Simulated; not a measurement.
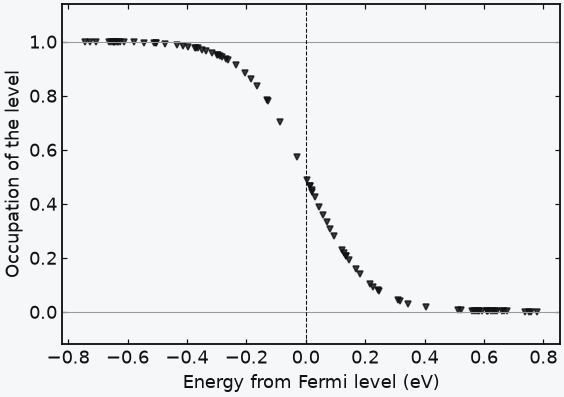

Occupations of the one-electron levels of the k mesh against their energy, from a run on H, space group P1 (No. 1), 8 atoms in the cell, with the program.

### Which smearing scheme was used (Fermi-Dirac, Gaussian, Methfessel-Paxton or cold), and about what width?

Fermi-Dirac smearing with a width of 0.1 eV. The occupations stay between 0 and 1 and have long exponential tails; the slope at the Fermi level is 1/(4 × width).

Time and hardware: the run behind this took 5.7 s of wall time on one thread of Intel Xeon 6975P-C (Granite Rapids). Shared host; development build.
